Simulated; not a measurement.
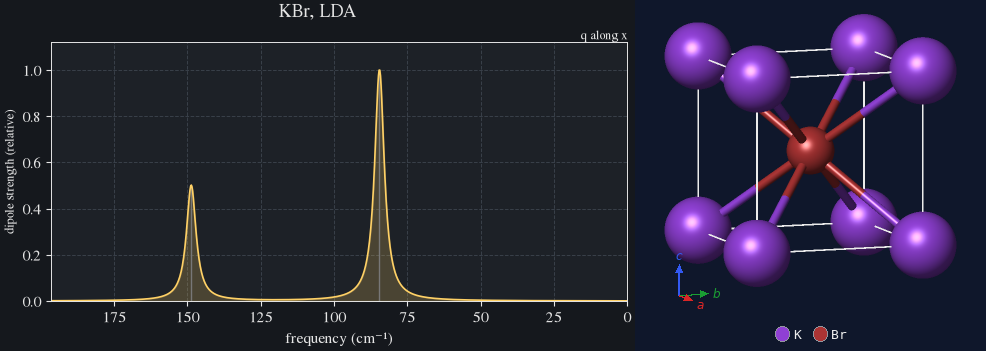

Method: optical phonons of an insulator on the approach to the zone centre along x, y and z with the field of polar modes, imaginary frequencies are negative; plane waves with PAW datasets. Level: LDA, no spin polarisation.

| setting | value |
| --- | --- |
| wave cutoff | 420 eV |
| k mesh | 6×6×6 |
| occupations | fixed |
| pressure | −1.4 GPa |

Structure:
```cif
data_structure
_symmetry_space_group_name_H-M 'P 1'
_symmetry_Int_Tables_number 1
_cell_length_a 3.9172
_cell_length_b 3.9172
_cell_length_c 3.9172
_cell_angle_alpha 90.000
_cell_angle_beta 90.000
_cell_angle_gamma 90.000
_cell_volume 60.11
loop_
_atom_site_label
_atom_site_type_symbol
_atom_site_fract_x
_atom_site_fract_y
_atom_site_fract_z
_atom_site_occupancy
K1 K 0.00000 0.00000 0.00000 1
Br1 Br 0.50000 0.50000 0.50000 1
```

Polar optical modes, transverse and longitudinal, approaching the zone centre along x for KBr, space group Pm-3m (No. 221) (cell built by us, not taken from a database). Lines are broadened by Lorentzians of 4 cm⁻¹ full width; the spectrum is scaled to its strongest line. The conventional cell is drawn beside the plot.

The transverse (TO, twofold) lines lie at 84.5 and the longitudinal (LO) ones at 148.7 cm⁻¹, the same along x, y and z by the cubic symmetry.

Input of the run:
```
crystal:
  lattice:
    - [3.9172, 0.0, 0.0]
    - [0.0, 3.9172, 0.0]
    - [0.0, 0.0, 3.9172]
  atoms:
    - { symbol: K, position: [0.0, 0.0, 0.0] }
    - { symbol: Br, position: [0.5, 0.5, 0.5] }
basis:
  ecutwfc: 420
kpoints:
  mp_grid: { grid: [6, 6, 6] }
hamiltonian:
  xc: lda
scf:
  occupations: { method: fixed }
output:
  eigenvalues: true
phonons:
  method: dfpt
  dielectric: true
  rigid_motions: translations
  raman: true
  eigenvectors: true
```

Launched with:
```bash
dft run input.yaml --threads 1 --pin off --max-ram 2560MiB --backend cpu --events-out ev --progress --plain --runs-dir out
```

The LDA phonon run behind this took 2.8 min on one thread of Intel Xeon at 2.5 GHz (Skylake/Cascade Lake), with a peak memory of 0.48 GiB. The host was shared, and the program was a development build.
